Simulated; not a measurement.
# BP: a changed input and its effect

System: BP (P6₃/mmc, 4 atoms in the cell).
Method of run A: DFT, r2SCAN, plane waves, PAW, no spin polarisation.

The structure was built on a prototype by a generator. The geometry comes from this level: PBE. Text and figures count atoms from 1; the logs count them from 0 in places.

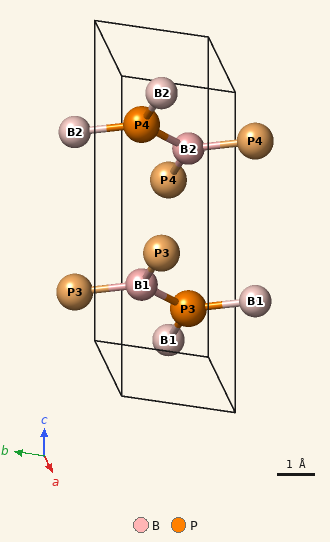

Figure 1. The starting structure (ball-and-stick view of the cell of the calculation, seen at an oblique angle; neighbours outside the cell are drawn fainter; atoms are numbered from 1 in the order of the input).

## The input, run A
```yaml
crystal:
  lattice:
    - [3.2141969282, 0.0, 0.0]
    - [-1.6070984641, 2.7835761926, 0.0]
    - [0.0, 0.0, 9.8653644711]
  atoms:
    - { symbol: B, position: [0.3333333333, 0.6666666667, 0.25] }
    - { symbol: B, position: [0.6666666667, 0.3333333333, 0.75] }
    - { symbol: P, position: [0.6666666667, 0.3333333333, 0.25] }
    - { symbol: P, position: [0.3333333333, 0.6666666667, 0.75] }
kpoints:
  mp_grid: { grid: [12, 12, 2] }
hamiltonian:
  xc: r2scan
scf:
  occupations: { method: fermi_dirac, width: 0.02 }
relax:
  f_tol: 0.005
  cell: {}
```

Launched with:
```bash
dft run input.yaml --threads 2 --pin off --max-ram 2211MiB --backend cpu --events-out ev --progress --plain --runs-dir out
```

Hardware: 2 threads of an x86-64 CPU, shared host.

## Output, shortened to warnings, some set-up lines, iterations and results (run A)
```
Basis set: ecut = 500 eV, 2237 PW (Γ), exchange–correlation on 96×96×288 points (64 copies of the dense FFT grid, shifted against one another)
Symmetry: 24 space group operations
k-points: 38 of 288
Initial density: superposition of atomic densities (neutral atoms: chi_scale 0, normalization atom), corrected by the library's trained network
[...]
SCF iter   1: F=—  HF=-1831.667404 eV  |F-HF|=—  |Δ(HF+E_count)|=         —  Δρ=3.44e-3  dr2=5.81e-3  dr2_τ=2.42e-1  ethr=1.77e-3  ⟨swp⟩=7.0  Hψ=3507  notcnv=0
SCF iter   2: F=—  HF=-1831.725131 eV  |F-HF|=—  |Δ(HF+E_count)|=   5.77e-2  Δρ=2.27e-3  dr2=2.24e-3  dr2_τ=1.60e-4  ethr=3.63e-5  ⟨swp⟩=3.2  Hψ=1421  notcnv=0
SCF iter   3: F=—  HF=-1831.725646 eV  |F-HF|=—  |Δ(HF+E_count)|=   5.16e-4  Δρ=6.42e-4  dr2=2.50e-4  dr2_τ=1.66e-5  ethr=1.40e-5  ⟨swp⟩=2.3  Hψ=927  notcnv=0
SCF iter   4: F=—  HF=-1831.725645 eV  |F-HF|=—  |Δ(HF+E_count)|=   1.82e-6  Δρ=8.54e-5  dr2=4.68e-6  dr2_τ=2.95e-7  ethr=1.56e-6  ⟨swp⟩=2.8  Hψ=805  notcnv=0
SCF iter   5: F=—  HF=-1831.725646 eV  |F-HF|=—  |Δ(HF+E_count)|=   1.36e-6  Δρ=3.11e-5  dr2=9.20e-7  dr2_τ=5.55e-8  ethr=2.92e-8  ⟨swp⟩=2.2  Hψ=764  notcnv=0
[... 50 lines ...]
SCF iter   3: F=—  HF=-1831.755528 eV  |F-HF|=—  |Δ(HF+E_count)|=   1.25e-6  Δρ=3.19e-6  dr2=8.36e-9  dr2_τ=5.77e-10  ethr=2.56e-10  ⟨swp⟩=2.3  Hψ=779  notcnv=0
SCF iter   4: F=—  HF=-1831.755528 eV  |F-HF|=—  |Δ(HF+E_count)|=   2.66e-9  Δρ=7.25e-7  dr2=1.80e-10  dr2_τ=5.46e-11  ethr=5.22e-11  ⟨swp⟩=2.4  Hψ=737  notcnv=0
SCF iter   5: F=-1831.755528 eV  HF=-1831.755528 eV  |F-HF|=7.50e-12  |Δ(HF+E_count)|=  5.32e-10  Δρ=1.25e-7  dr2=8.06e-12  dr2_τ=2.04e-12  ethr=1.00e-12  ⟨swp⟩=6.0  Hψ=1994  …
SCF 8 converged in 5 iterations: F = -1831.755528 eV  dr2 = 8.06e-12
relax step   8: F+E_penalty+E_count = -1831.75552785 eV  Δ(F+E_penalty+E_count) = +5.686e-4 eV  max|allowed force component| = 2.961e-16 eV/Å  Δτ_max = 0.0000 Å  P = +0.004 …
basis re-selected at this cell: Δ(F+E_penalty+E_count) = +5.686e-4 eV, ΔP = -0.001 GPa vs the last step (what re-selecting the basis moved, of the pressure what is left beyond the Pulay correction that the steps carried, after the strain that the cell walked since its last selection, with what the …
SCF converged after 5 iterations
Free energy (F): -1831.755528 eV
Harris-Foulkes:  -1831.755528 eV  (|F-HF|=7.50e-12)
Internal energy: -1831.755528 eV  (E = F + TS)
E sigma→0 (E₀):  -1831.755528 eV
Fermi energy:    4.020248 eV
--- Per-component energies (eV) ---
  E_band       = -45.368967
  E_kinetic    = 236.657698
  E_local      = -402.149292  (includes V_loc(G=0)·N_el)
  E_nonlocal   = 90.316636
  E_hartree    = 126.293373
  E_xc         = -178.518886
  E_vxc        = -211.547179  (∫ρ·V_xc dr)
  E_paw        = -1311.960469  (= ΣΔE_a)
  E_vpaw       = -21.454502  (= ΣTr[D̂ρ^β])
  E_aug_tail   = -0.000002  (compensation charges beyond the density's cutoff)
  E_vtau       = 10.220950  (kinetic-family band-sum trace: ∫τ·v_τ [+ j·A + Jᵃ·Aᵃ] dr)
  E_ewald      = -392.176017
  E_core_change = -0.218568  (= ΣΔE_core)
  E_smearing   = -0.000000  (= −TS)
  E_closure    = 0.000000  (closes the sum)
  Σ components = -1831.755528   (vs F -1831.755528, Δ=0.00e0)
--- Forces (eV/Å), atoms counted from 1 ---
  atom   1  B     -0.00000000    -0.00000000     0.00000000
  atom   2  B     -0.00000000     0.00000000     0.00000000
  atom   3  P     -0.00000000     0.00000000     0.00000000
  atom   4  P      0.00000000     0.00000000     0.00000000
  max |Σ_I F_I| component: 1.50e-16 eV/Å
--- Stress (GPa, compression-positive) ---
        0.005466      -0.000000       0.000000
       -0.000000       0.005466       0.000000
        0.000000       0.000000       0.000288
  P = ⅓ Tr σ = 0.0037 GPa (0.037 kbar)
--- Relaxed structure (7 steps of the walk, 7 accepted, 1 SCFs on fresh bases) ---
  F+E_penalty+E_count = -1831.75552785 eV   max|allowed force component| = 2.961e-16 eV/Å   (the final SCF, on the basis selected at the relaxed cell)
  cell:  # Å, volume = 75.2677 Å³
    - [3.2039355360159227, 2.2129359558440844e-33, 0.0]
[...]
```

For run B the input was changed thus:
```diff
-  xc: r2scan
+  xc: lda
+output:
+  write_density: true
+  write_potential: true
+  elf: true
+  volumetric_format: npy
```

What does this change do to the results?

The total energies belong to different methods, so their difference says nothing on which is more stable or more accurate. The volume per atom goes from 18.82 to 17.27 Å³. The functional changes from r2SCAN to LDA. The SCF takes 51 iterations over all geometry steps against 44. The default cutoff goes from 500 to 420 eV with the change.

## Output, shortened to warnings, some set-up lines, iterations and results (run B)
```
Basis set: ecut = 420 eV, 1749 PW (Γ)
Symmetry: 24 space group operations
k-points: 38 of 288
Initial density: superposition of atomic densities (neutral atoms: chi_scale 0, normalization atom), corrected by the library's trained network
[...]
SCF iter   1: F=—  HF=-1751.189198 eV  |F-HF|=—  |Δ(HF+E_count)|=         —  Δρ=3.75e-3  dr2=7.38e-3  ethr=1.77e-3  ⟨swp⟩=7.2  Hψ=3587  notcnv=0
SCF iter   2: F=—  HF=-1751.188066 eV  |F-HF|=—  |Δ(HF+E_count)|=   1.13e-3  Δρ=1.73e-3  dr2=1.50e-3  ethr=4.61e-5  ⟨swp⟩=2.6  Hψ=1110  notcnv=0
SCF iter   3: F=—  HF=-1751.187971 eV  |F-HF|=—  |Δ(HF+E_count)|=   9.43e-5  Δρ=3.03e-4  dr2=9.55e-5  ethr=9.37e-6  ⟨swp⟩=2.3  Hψ=730  notcnv=0
SCF iter   4: F=—  HF=-1751.187951 eV  |F-HF|=—  |Δ(HF+E_count)|=   1.99e-5  Δρ=8.29e-5  dr2=7.64e-6  ethr=5.97e-7  ⟨swp⟩=2.0  Hψ=719  notcnv=0
SCF iter   5: F=-1751.187950 eV  HF=-1751.187950 eV  |F-HF|=2.66e-8  |Δ(HF+E_count)|=   1.78e-6  Δρ=1.37e-5  dr2=7.31e-8  ethr=4.78e-8  ⟨swp⟩=2.8  Hψ=764  notcnv=0
[... 61 lines ...]
SCF iter   2: F=—  HF=-1751.273072 eV  |F-HF|=—  |Δ(HF+E_count)|=   9.33e-7  Δρ=6.58e-6  dr2=3.94e-9  ethr=7.87e-11  ⟨swp⟩=3.9  Hψ=1056  notcnv=0
SCF iter   3: F=—  HF=-1751.273072 eV  |F-HF|=—  |Δ(HF+E_count)|=   1.01e-8  Δρ=2.20e-6  dr2=6.78e-10  ethr=2.46e-11  ⟨swp⟩=2.4  Hψ=762  notcnv=0
SCF iter   4: F=-1751.273072 eV  HF=-1751.273072 eV  |F-HF|=9.32e-12  |Δ(HF+E_count)|=   1.16e-9  Δρ=1.73e-7  dr2=1.65e-11  ethr=1.00e-12  ⟨swp⟩=6.7  Hψ=3092  notcnv=0
SCF 10 converged in 4 iterations: F = -1751.273072 eV  dr2 = 1.65e-11
relax step  10: F+E_penalty+E_count = -1751.27307199 eV  Δ(F+E_penalty+E_count) = +2.523e-4 eV  max|allowed force component| = 8.512e-16 eV/Å  Δτ_max = 0.0000 Å  P = -0.005 …
basis re-selected at this cell: Δ(F+E_penalty+E_count) = +2.523e-4 eV, ΔP = -0.005 GPa vs the last step (what re-selecting the basis moved, of the pressure what is left beyond the Pulay correction that the steps carried, after the strain that the cell walked since its last selection, with what the …
SCF converged after 4 iterations
Free energy (F): -1751.273072 eV
Harris-Foulkes:  -1751.273072 eV  (|F-HF|=9.32e-12)
Internal energy: -1751.273072 eV  (E = F + TS)
E sigma→0 (E₀):  -1751.273072 eV
Entropy (-TS):   -0.000000 eV (-0.000 meV/atom)
Fermi energy:    4.559995 eV
--- Per-component energies (eV) ---
  E_band       = -29.805813
  E_kinetic    = 240.230426
  E_local      = -360.012002  (includes V_loc(G=0)·N_el)
  E_nonlocal   = 96.200879
  E_hartree    = 106.974768
  E_xc         = -185.678842
  E_vxc        = -196.924790  (∫ρ·V_xc dr)
  E_paw        = -1225.781406  (= ΣΔE_a)
  E_vpaw       = -23.249900  (= ΣTr[D̂ρ^β])
  E_aug_tail   = -0.000001  (compensation charges beyond the density's cutoff)
  E_ewald      = -423.533265
  E_core_change = 0.326372  (= ΣΔE_core)
  E_smearing   = -0.000000  (= −TS)
  E_closure    = 0.000000  (closes the sum)
  Σ components = -1751.273072   (vs F -1751.273072, Δ=0.00e0)
--- Forces (eV/Å), atoms counted from 1 ---
  atom   1  B     -0.00000000    -0.00000000    -0.00000000
  atom   2  B      0.00000000     0.00000000     0.00000000
  atom   3  P     -0.00000000    -0.00000000    -0.00000000
  atom   4  P      0.00000000     0.00000000     0.00000000
  max |Σ_I F_I| component: 1.30e-16 eV/Å
--- Stress (GPa, compression-positive) ---
        0.003080      -0.000000      -0.000000
       -0.000000       0.003080      -0.000000
       -0.000000      -0.000000      -0.021952
  P = ⅓ Tr σ = -0.0053 GPa (-0.053 kbar)
--- Relaxed structure (8 steps of the walk, 8 accepted, 2 SCFs on fresh bases) ---
  F+E_penalty+E_count = -1751.27307199 eV   max|allowed force component| = 8.512e-16 eV/Å   (the final SCF, on the basis selected at the relaxed cell)
  cell:  # Å, volume = 69.0745 Å³
    - [3.180050482075463, 7.501968750832694e-34, 0.0]
    - [-1.5900252410377316, 2.7540045027943023, 0.0]
    - [0.0, 0.0, 7.8871370763149296]
  atoms:
    - { symbol: B, position: [0.33333333333333337, 0.6666666666666667, 0.25] }
[...]
```

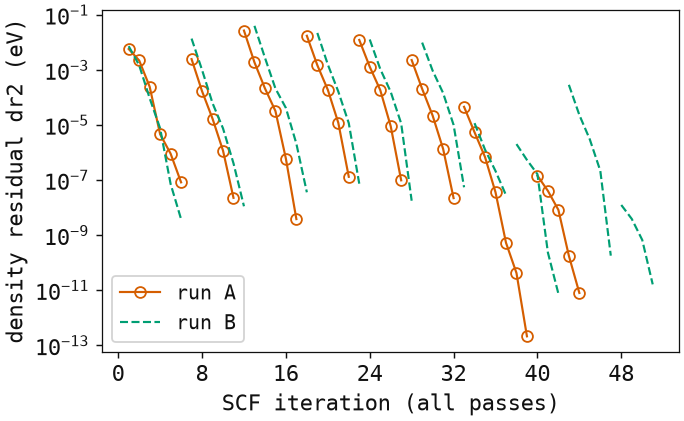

Figure 2. Convergence of the two runs: density residual dr2 against the SCF iteration. A break in a curve parts two SCF passes. Run A takes 44 iterations in all, and run B takes 51.

## The two runs side by side

```csv
quantity,run A,run B
outcome,converged,converged
free energy per atom (eV),−457.9389,−437.8183
pressure (GPa),0.00,−0.01
volume per atom (Å³),18.82,17.27
largest force (eV/Å),0.000,0.000
SCF iterations,44,51
irreducible k-points,38,38
gap on the mesh (eV),–,0.59
wall time (shared host),60 s,25 s
```
